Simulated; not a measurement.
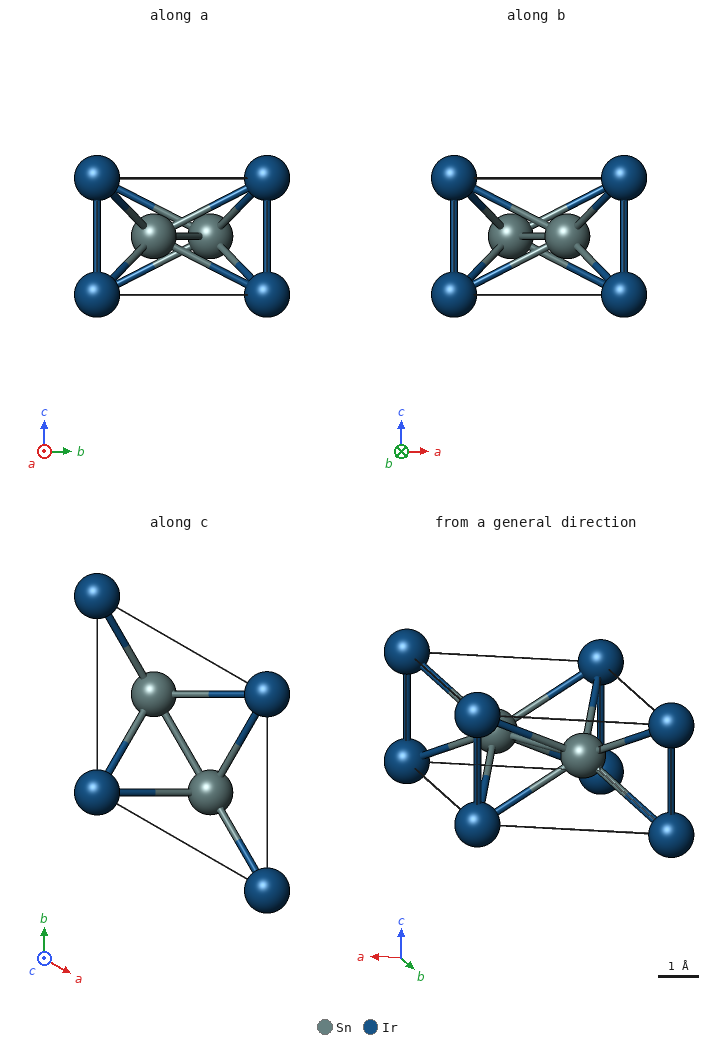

Shown here is a ball-and-stick view of the crystal, taken along the a axis, along the b axis, along the c axis and from a general direction. The conventional unit cell is outlined; an atom on or near a face, edge or corner is repeated at each equivalent position.

Cell parameters: a = 4.99 Å, b = 4.99 Å, c = 2.96 Å, α = 90.00°, β = 90.00°, γ = 120.00°.

Bonding distances used: Ir–Ir up to 3.32 Å, Ir–Sn up to 3.39 Å, Sn–Sn up to 3.23 Å (cut-off distances).

Work out the formula from the picture.

Answer. Sn2Ir. The cell holds 2 Sn, 1 Ir, counting shared atoms by their share.

What is the Hermann-Mauguin symbol of the space group?

Answer. P6/mmm (No. 191), with Sn on 2d and Ir on 1a.

Which textbook structure type do you recognise?

Answer. AlB₂ type.

Describe the bonded network.

Answer. The bonds build a three-dimensional framework.

Provenance: a textbook structure type filled with these elements (whether it is the usual form wasn't checked). The structure drawn was relaxed with DFT PBE, scalar-relativistic, plane waves, PAW.

The PBE cell relaxation behind this (3 atoms in its input) took 66 s of wall time on one thread of Arm Neoverse V1, with a peak memory of 0.51 GiB. Launch command: `dft run input.yaml --threads 1 --pin off --max-ram 2560MiB --backend cpu --events-out ev --progress --plain --runs-dir out`. The host was shared, and the program was a development build.
